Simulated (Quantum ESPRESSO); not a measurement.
# Run report: WS$_{2}$, projected density-of-states run (part 2 of 3)

Continued. System: WS$_{2}$ (R-3m, 3 atoms in the cell). Method: Kohn-Sham DFT of a periodic cell, PBE, DFT+U, GBRV 1.5 PBE, no spin polarisation (Quantum ESPRESSO 7.5); cutoff 612.26 eV, 5×5×5 k-mesh, Gaussian smearing of 0.05 eV. The structure was built on a prototype by a generator; it need not be a known phase.

Geometry of the input (Å; fractional positions):
```
1.8439  1.0646  5.5749
-1.8439  1.0646  5.5749
0.0000  -2.1292  5.5749
W  0.0000  0.0000  0.0000
S  0.2520  0.2520  0.2520
S  0.7480  0.7480  0.7480
```

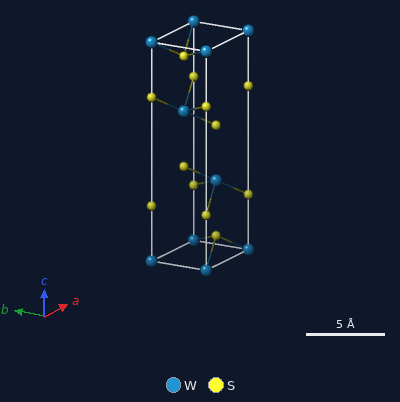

Fig. 1: The input geometry (ball-and-stick view of the cell 3 times as large as that of the calculation, set on its symmetry axes, seen at an oblique angle).

## Output, continued
```
     =================== HUBBARD OCCUPATIONS ===================
     ------------------------ ATOM    1 ------------------------
     Tr[ns(  1)] =   2.00000
     eigenvalues:
      -0.000 -0.000  0.000  0.000  1.000
     eigenvectors (columns):
       0.481 -0.547  0.173  0.543  0.380
       0.130 -0.338 -0.656 -0.527  0.400
      -0.052  0.227  0.589 -0.382  0.673
      -0.711 -0.663  0.217 -0.066 -0.059
      -0.493  0.309 -0.381  0.526  0.490
     occupation matrix ns (before diag.):
       0.144  0.152  0.256 -0.022  0.186
       0.152  0.160  0.269 -0.024  0.196
       0.256  0.269  0.452 -0.040  0.329
      -0.022 -0.024 -0.040  0.003 -0.029
       0.186  0.196  0.329 -0.029  0.240

     Number of occupied Hubbard levels =    2.0000

          k = 0.0000 0.0000 0.0000 (  2237 PWs)   bands (ev):

   -67.1574 -31.6775 -31.1760 -30.7917  -5.5594  -3.5549   2.9038   4.3207
     4.5515   7.1833   7.4984   7.6293   8.1280   8.7210   9.6324  12.4232
    12.5584  13.1368  13.1542  16.3645  16.4463  20.1393  20.2697

          k = 0.0000-0.3737 0.0714 (  2258 PWs)   bands (ev):

   -67.1569 -31.6815 -31.1924 -30.7951  -5.1439  -3.6475   3.3489   4.4092
     4.7296   5.2543   6.4645   7.5960   8.3462   9.1397  10.0797  11.7826
    12.2561  14.3256  14.6816  16.3754  17.6418  18.4513  19.0741

          k = 0.0000-0.7474 0.1427 (  2247 PWs)   bands (ev):

   -67.1551 -31.6880 -31.2191 -30.7995  -4.3262  -3.7615   3.0560   4.2606
     4.7940   4.9479   6.1691   6.3284   8.3352   9.0767  10.1943  12.0833
    12.5422  14.3672  15.1408  17.0058  17.8872  18.3172  18.7558

          k =-0.3236 0.1869 0.0714 (  2258 PWs)   bands (ev):

   -67.1567 -31.6828 -31.1934 -30.7926  -5.1362  -3.5994   3.4449   4.0317
     4.6212   5.6143   6.3357   7.5708   8.7355   8.9688  10.1128  11.8050
    12.0540  14.3165  14.6881  16.4248  17.6491  18.4531  19.0603

          k =-0.3236-0.1869 0.1427 (  2261 PWs)   bands (ev):

   -67.1571 -31.6883 -31.1811 -30.7996  -5.1045  -3.6492   3.3150   4.1929
     4.6434   5.3732   6.7512   7.4493   7.8269   9.5479  10.1819  11.9094
    12.1994  14.4828  14.6786  15.9990  17.8035  18.0954  18.8989

          k =-0.3236-0.5606 0.2141 (  2262 PWs)   bands (ev):

   -67.1562 -31.6953 -31.1983 -30.8056  -4.4411  -3.7673   3.6004   4.0152
     4.3627   4.9533   5.6220   6.8407   8.4424   9.6160  10.2502  11.6544
    12.4416  14.9222  15.9273  16.5239  17.1197  17.7438  18.5356

          k =-0.3236 0.9343-0.0714 (  2251 PWs)   bands (ev):

   -67.1553 -31.6936 -31.2216 -30.8021  -4.0062  -3.7663   3.0094   3.9508
     4.6409   5.1407   5.7342   5.8248   8.7705   9.5170  10.0372  11.5843
    12.7174  15.0260  15.8474  16.6944  17.3091  17.8332  18.7690

          k =-0.3236 0.5606 0.0000 (  2273 PWs)   bands (ev):

   -67.1560 -31.6859 -31.2188 -30.7946  -4.4932  -3.7126   3.6525   4.2794
     4.4774   4.8117   5.6434   6.6782   8.5964   9.7458   9.9916  11.0844
    12.9335  15.0415  15.8690  16.0208  18.1931  18.2078  18.7827

          k =-0.6473 0.3737 0.1427 (  2247 PWs)   bands (ev):

   -67.1554 -31.6919 -31.2208 -30.7938  -4.2618  -3.7057   3.1360   4.1662
     4.5124   4.9430   6.2085   6.2415   8.8037   8.9608  10.0790  11.9691
    12.6239  14.3538  15.1491  17.0103  17.9024  18.3195  18.7622

          k =-0.6473 0.0000 0.2141 (  2262 PWs)   bands (ev):

   -67.1561 -31.6977 -31.2001 -30.8014  -4.4268  -3.6840   3.2409   3.8122
     4.6286   5.1225   5.8001   6.8084   8.3735   9.5101  10.1897  11.5953
    12.6242  14.9257  15.9248  16.5142  17.0872  17.7719  18.5415

          k =-0.6473-0.3737 0.2855 (  2258 PWs)   bands (ev):

   -67.1554 -31.7066 -31.1895 -30.8110  -4.1496  -3.7882   2.4191   3.9432
     4.7563   5.6924   6.1375   6.7325   7.2854   9.8821  10.1761  12.5972
    12.8016  13.4633  14.0686  16.9240  17.4448  18.5911  19.3990

          k =-0.6473 1.1211-0.0000 (  2244 PWs)   bands (ev):

   -67.1555 -31.7054 -31.2029 -30.8091  -3.8801  -3.7805   2.5409   3.9975
     4.3061   5.0734   5.9342   6.6795   7.9496   9.9422  10.0096  12.2871
    12.4619  14.0614  15.1874  16.4574  17.8068  18.6552  18.6676

          k =-0.6473 0.7474 0.0714 (  2251 PWs)   bands (ev):

   -67.1555 -31.6961 -31.2227 -30.7984  -3.8919  -3.8038   3.1329   3.5600
     4.6409   5.3546   5.7178   5.8784   8.5576   9.5996  10.0482  11.4223
    12.9944  15.0100  15.8468  16.6552  17.3048  17.8236  18.7769

          k = 0.3236 0.1869 0.0714 (  2258 PWs)   bands (ev):

   -67.1571 -31.6884 -31.1811 -30.7994  -5.1304  -3.6108   3.2676   4.3511
     4.4926   5.4127   6.7322   7.2830   7.9679   9.6161  10.2609  11.7055
    12.2305  14.4614  14.6616  16.3316  17.6028  18.5018  19.0376

          k = 0.3236-0.1869 0.1427 (  2261 PWs)   bands (ev):

   -67.1567 -31.6829 -31.1934 -30.7926  -5.1076  -3.6433   3.3851   4.2411
     4.5834   5.5347   6.3128   7.7206   8.6024   8.9165   9.9927  12.0139
    12.1090  14.3381  14.6865  16.0845  17.8450  18.1055  18.8990

          k = 0.3236-0.5606 0.2141 (  2262 PWs)   bands (ev):

   -67.1560 -31.6859 -31.2185 -30.7945  -4.4430  -3.7603   3.5517   3.8865
     4.6928   5.0147   5.7365   6.9017   8.5316   9.6365   9.8533  11.2980
    12.7860  14.8964  15.8747  16.5123  17.1185  17.6624  18.5388

          k = 0.3236 0.9343-0.0714 (  2251 PWs)   bands (ev):

   -67.1553 -31.6937 -31.2215 -30.8021  -4.0044  -3.7673   2.9996   3.9522
     4.6004   5.2367   5.6282   5.8790   8.8239   9.4958   9.9651  11.7479
    12.5594  15.0524  15.8315  16.7078  17.3650  17.8188  18.7788

          k = 0.3236 0.5606 0.0000 (  2273 PWs)   bands (ev):

   -67.1562 -31.6956 -31.1985 -30.8056  -4.4850  -3.7268   3.7348   4.0686
     4.4797   4.9159   5.3230   6.6979   8.4560   9.7261  10.2718  11.4603
    12.6937  15.0687  15.8439  16.0979  18.2288  18.2765  18.7429

          k = 0.0000 0.3737 0.1427 (  2261 PWs)   bands (ev):

   -67.1569 -31.6816 -31.1924 -30.7950  -5.1116  -3.7056   3.5816   4.2649
     4.7151   5.1517   6.5056   7.6960   8.2190   9.1471  10.0638  11.9224
    12.2497  14.3529  14.6848  16.0351  17.8377  18.1068  18.9132

          k = 0.0000 0.0000 0.2141 (  2261 PWs)   bands (ev):

   -67.1573 -31.6778 -31.1760 -30.7922  -5.4783  -3.7132   3.2338   4.3562
     4.5746   7.1393   7.4001   7.5476   7.5620   8.7355   9.6053  12.4905
    12.6065  13.3379  13.7734  16.5508  16.6390  19.0645  20.0704

          k = 0.0000-0.3737 0.2855 (  2272 PWs)   bands (ev):

   -67.1569 -31.6816 -31.1924 -30.7954  -5.0328  -3.8167   3.4450   4.6059
     4.7815   5.2421   6.3582   7.2581   8.4015   8.9923  10.1977  11.5402
    12.4413  14.7642  14.9725  16.7582  17.7109  18.2541  18.9975

          k = 0.0000 1.1211-0.0000 (  2254 PWs)   bands (ev):

   -67.1550 -31.6881 -31.2192 -30.7996  -4.2658  -3.8205   2.8598   3.9896
     4.9491   5.3836   6.1142   6.4968   8.3298   8.9648  10.1587  12.1395
    12.6632  14.0966  14.6550  17.2134  17.9543  18.0263  18.8621

          k = 0.0000 0.7474 0.0714 (  2258 PWs)   bands (ev):

   -67.1551 -31.6881 -31.2192 -30.7997  -4.3031  -3.7974   2.9665   4.3469
     4.7446   5.0606   6.1231   6.4646   8.2397   9.0697  10.1746  12.2444
    12.6358  14.1157  14.6262  16.9807  17.5382  18.0124  19.4514

          k =-0.3236 0.5606 0.2141 (  2262 PWs)   bands (ev):

   -67.1560 -31.6859 -31.2186 -30.7944  -4.4310  -3.7892   3.5473   4.0823
     4.5706   5.0673   5.6079   6.8143   8.6127   9.6986   9.8552  11.3600
    12.6620  14.8994  15.9121  16.5007  17.1121  17.6631  18.5443

          k =-0.3236 0.1869 0.2855 (  2272 PWs)   bands (ev):

   -67.1568 -31.6829 -31.1935 -30.7929  -5.0194  -3.7828   3.6533   4.0507
     4.7287   5.5703   6.2629   7.3383   8.6729   8.8007  10.2630  11.5476
    12.2837  14.7568  14.9702  16.7925  17.7199  18.2549  19.0029

          k =-0.3236-0.1869 0.3568 (  2268 PWs)   bands (ev):

   -67.1571 -31.6883 -31.1811 -30.7997  -4.9570  -3.8710   3.6226   4.0127
     4.7535   5.6088   6.6241   7.2635   7.4644   9.5053  10.2680  11.8537
    12.3780  14.7562  15.1232  15.9858  17.8943  18.0472  18.5974

          k =-0.3236 1.3080 0.0714 (  2259 PWs)   bands (ev):

   -67.1561 -31.6954 -31.1983 -30.8055  -4.3197  -3.9015   3.4630   3.7584
     4.5340   5.0297   5.8612   7.0837   8.3523   9.4265  10.2353  12.0295
    12.1565  14.6561  15.7630  16.4921  16.9288  17.6947  18.7100

          k =-0.3236 0.9343 0.1427 (  2248 PWs)   bands (ev):

   -67.1553 -31.6935 -31.2216 -30.8021  -3.9727  -3.8023   2.8416   3.9524
     4.7717   4.8720   5.8275   6.3291   8.6639   9.3213  10.0646  11.7056
    12.9274  14.3781  15.1718  16.7563  17.4251  18.5628  18.9053

          k = 0.9709-0.1869-0.0714 (  2251 PWs)   bands (ev):

   -67.1555 -31.6962 -31.2226 -30.7984  -3.9200  -3.7793   3.1499   3.5759
     4.5634   5.3061   5.8333   5.8656   8.5996   9.6019   9.9823  11.4379
    12.9760  15.0175  15.8211  16.6687  17.3735  17.7997  18.7867

          k = 0.9709-0.5606 0.0000 (  2254 PWs)   bands (ev):

   -67.1554 -31.6920 -31.2208 -30.7938  -4.1759  -3.7902   2.8986   4.0804
     4.3587   5.5733   6.1359   6.4669   8.6360   8.8778  10.0586  12.1577
    12.6632  14.1057  14.6565  17.2062  17.9415  18.0409  18.8584

          k = 0.9709-0.9343 0.0714 (  2259 PWs)   bands (ev):

   -67.1561 -31.6978 -31.2000 -30.8013  -4.2982  -3.8252   3.1739   3.6010
     4.5760   5.4787   5.8690   7.0658   8.2224   9.3797  10.1599  11.9556
    12.3546  14.6536  15.7434  16.4985  16.9274  17.7013  18.7141

          k = 0.9709 0.5606-0.2141 (  2257 PWs)   bands (ev):

   -67.1554 -31.7066 -31.1894 -30.8111  -4.0630  -3.8774   2.3678   3.8926
     4.7860   5.8742   6.0813   6.7735   7.2463   9.8977  10.1370  12.5552
    12.8366  13.2308  14.3937  17.0860  17.5488  18.1743  19.1269

          k = 0.9709 0.1869-0.1427 (  2248 PWs)   bands (ev):

   -67.1555 -31.7054 -31.2030 -30.8091  -3.9104  -3.7614   2.5996   3.8670
     4.5944   5.0268   5.9012   6.3671   8.0578   9.9298  10.0334  11.8955
    12.8228  14.4154  15.1852  16.7682  17.5417  18.4991  18.9449

          k = 0.6473 0.0000 0.0000 (  2273 PWs)   bands (ev):

   -67.1561 -31.6980 -31.2002 -30.8014  -4.4854  -3.6196   3.2883   4.1500
     4.6160   4.7131   5.7290   6.6859   8.5189   9.6442  10.2304  11.2693
    12.8624  15.0815  15.8304  16.0993  18.2074  18.2935  18.6189

          k = 0.6473-0.3737 0.0714 (  2258 PWs)   bands (ev):

   -67.1553 -31.6920 -31.2208 -30.7939  -4.2583  -3.7028   3.0435   4.1200
     4.4662   5.1427   6.1579   6.3991   8.7258   8.9953  10.0570  12.0873
    12.6782  14.1263  14.6374  16.9784  17.5393  18.0401  19.4530

          k = 0.6473-0.7474 0.1427 (  2248 PWs)   bands (ev):

   -67.1555 -31.6961 -31.2226 -30.7985  -3.8532  -3.8267   2.9121   3.6432
     4.7024   4.9512   5.9601   6.3065   8.6265   9.4225  10.0452  11.6565
    12.9123  14.3790  15.1968  16.7758  17.4337  18.5587  18.9033

          k = 0.6473 0.7474-0.1427 (  2248 PWs)   bands (ev):

   -67.1555 -31.7054 -31.2030 -30.8090  -3.8414  -3.8265   2.6549   4.0534
     4.1845   5.1146   5.9249   6.3275   8.2323   9.8715  10.0651  12.0100
    12.5897  14.4371  15.1885  16.8296  17.5205  18.5119  18.9485

          k = 0.6473 0.3737-0.0714 (  2258 PWs)   bands (ev):

   -67.1554 -31.7067 -31.1895 -30.8110  -4.2358  -3.7096   2.5888   4.2291
     4.6406   5.1190   6.3043   6.3898   7.5079   9.8966  10.2537  12.3519
    12.5367  14.1825  14.6692  17.0135  17.5063  18.0141  19.4154

          k = 0.6473 0.3737 0.1427 (  2247 PWs)   bands (ev):

   -67.1554 -31.7065 -31.1894 -30.8109  -4.2364  -3.7146   2.6473   4.3527
     4.6208   4.9305   6.2095   6.3553   7.6152   9.9244  10.2583  12.2331
    12.4208  14.4734  15.1693  16.9686  17.8676  18.2785  18.7203

          k = 0.6473 0.0000 0.2141 (  2262 PWs)   bands (ev):

   -67.1561 -31.6979 -31.2000 -30.8012  -4.4251  -3.6869   3.2508   3.9253
     4.5525   5.0348   5.7381   6.8466   8.4749   9.6351  10.2006  11.3649
    12.6856  14.9204  15.8726  16.6006  17.1295  17.6686  18.6550

          k = 0.6473-0.3737 0.2855 (  2258 PWs)   bands (ev):

   -67.1553 -31.6920 -31.2208 -30.7939  -4.1680  -3.7858   2.7945   3.9508
     4.4355   5.8125   6.0177   6.7426   8.5000   8.9240  10.0178  12.3681
    12.9125  13.4758  14.0162  16.9431  17.3352  18.4971  19.4346

          k = 0.6473 1.1211-0.0000 (  2244 PWs)   bands (ev):

   -67.1555 -31.6961 -31.2225 -30.7984  -3.8818  -3.7899   2.8078   3.7320
     4.6339   4.7861   6.0194   6.6688   8.6809   9.3073   9.9767  11.9238
    12.6568  14.0223  15.1904  16.5303  17.6773  18.5935  18.7282

          k = 0.6473 0.7474 0.0714 (  2251 PWs)   bands (ev):

   -67.1555 -31.7054 -31.2030 -30.8090  -3.8832  -3.7990   2.8043   3.9594
     4.2405   5.3930   5.8010   5.8210   8.4130   9.8831  10.0628  11.7994
    12.5618  15.0496  15.8873  16.7487  17.3210  17.7976  18.8863

          k = 0.3236 0.5606 0.2141 (  2262 PWs)   bands (ev):

   -67.1562 -31.6955 -31.1983 -30.8055  -4.4187  -3.8075   3.6361   3.8278
     4.8036   5.0749   5.1999   6.8900   8.3699   9.6216  10.2581  11.6837
    12.4823  14.9083  15.8839  16.5954  17.1129  17.6840  18.6323

          k = 0.3236 0.1869 0.2855 (  2272 PWs)   bands (ev):

   -67.1571 -31.6887 -31.1812 -30.7995  -5.0121  -3.7964   3.4539   4.3242
     4.6635   5.4468   6.5998   7.1470   7.6721   9.6083  10.4204  11.4310
    12.4376  14.8482  15.0029  16.7176  17.6800  18.2968  19.0637

          k = 0.3236-0.1869 0.3568 (  2268 PWs)   bands (ev):

   -67.1568 -31.6830 -31.1933 -30.7928  -4.9584  -3.8677   3.5707   4.3263
     4.6094   5.7033   6.1948   7.2991   8.5221   8.7970  10.0559  12.0811
    12.2263  14.7032  15.0250  16.0635  17.9459  18.0721  18.5987

          k = 0.3236 1.3080 0.0714 (  2259 PWs)   bands (ev):

   -67.1560 -31.6859 -31.2185 -30.7945  -4.3192  -3.8977   3.3979   3.7350
     4.6877   5.2320   5.9184   7.1378   8.4991   9.5046   9.6656  11.6834
    12.5338  14.6505  15.7509  16.4466  16.9258  17.5924  18.7024

          k = 0.3236 0.9343 0.1427 (  2248 PWs)   bands (ev):

   -67.1553 -31.6937 -31.2215 -30.8021  -3.9694  -3.8044   2.8291   3.9702
     4.5712   5.0789   5.8480   6.2846   8.7681   9.2747   9.9468  12.0628
    12.5400  14.4436  15.1825  16.8084  17.4468  18.5482  18.8663

          k = 0.0000 0.7474 0.2855 (  2258 PWs)   bands (ev):

   -67.1551 -31.6882 -31.2192 -30.7997  -4.2075  -3.8980   2.7478   4.0690
     4.9724   5.4977   6.0269   6.7653   8.1232   8.9899  10.1177  12.5298
    12.8514  13.4418  14.0201  16.9401  17.3344  18.4927  19.4304

          k = 0.0000 0.3737 0.3568 (  2268 PWs)   bands (ev):

   -67.1569 -31.6817 -31.1923 -30.7952  -4.9624  -3.9265   3.9161   4.2401
     4.7537   5.1348   6.4575   7.2893   8.2016   9.0590  10.1631  11.8555
    12.4017  14.7116  15.0309  16.0346  17.9451  18.0617  18.6063

          k = 0.0000 0.0000 0.4282 (  2287 PWs)   bands (ev):

   -67.1573 -31.6782 -31.1763 -30.7925  -5.3153  -3.9929   3.8837   4.5169
     4.6191   6.3239   7.2138   7.3234   7.4354   8.7508   9.5128  12.6046
    12.6939  13.6941  14.8381  16.8433  16.9530  18.0563  20.1128

          k = 0.0000 1.4948 0.1427 (  2276 PWs)   bands (ev):

   -67.1569 -31.6818 -31.1924 -30.7954  -4.8944  -4.0137   3.7543   4.4510
     4.8135   5.3155   6.3800   6.9684   8.2392   8.9993  10.2684  11.6060
    12.5381  14.9365  15.2697  16.4545  17.9698  18.2728  18.5134

          k = 0.0000 1.1211 0.2141 (  2257 PWs)   bands (ev):

   -67.1550 -31.6881 -31.2192 -30.7997  -4.1712  -3.9255   2.6883   3.9503
     5.0272   5.6462   6.0095   6.8448   8.1404   8.9308  10.1074  12.4045
    12.9271  13.2566  14.3190  17.0906  17.5122  17.9965  19.1499

          k = 1.2946-0.0000 0.0000 (  2244 PWs)   bands (ev):

   -67.1553 -31.6935 -31.2215 -30.8020  -3.9378  -3.8380   2.7402   3.9936
     4.5708   5.0320   5.8232   6.6432   8.6623   9.1422  10.0061  12.1209
    12.6111  14.0455  15.1939  16.4561  17.6578  18.6092  18.7274

          k = 1.2946-0.3737 0.0714 (  2259 PWs)   bands (ev):

   -67.1559 -31.6859 -31.2184 -30.7945  -4.3049  -3.9221   3.3859   3.8304
     4.6216   5.4075   5.6871   7.1121   8.5439   9.5817   9.6448  11.7609
    12.4077  14.6562  15.7653  16.4654  16.9088  17.5857  18.7100

          k = 1.2946-0.7474 0.1427 (  2276 PWs)   bands (ev):

   -67.1568 -31.6831 -31.1935 -30.7929  -4.8827  -3.9740   3.7127   4.2464
     4.6919   5.7411   6.2106   7.0127   8.5305   8.7345  10.2168  11.7689
    12.3859  14.9281  15.2647  16.4793  17.9808  18.2644  18.5310

          k = 1.2946 0.7474-0.1427 (  2276 PWs)   bands (ev):
```

Run time: the Quantum ESPRESSO run behind this (3 atoms in its input) took 6.5 min of wall time on one thread of Intel Xeon Platinum 8488C (Sapphire Rapids). The host was shared with other jobs, which can slow a run.
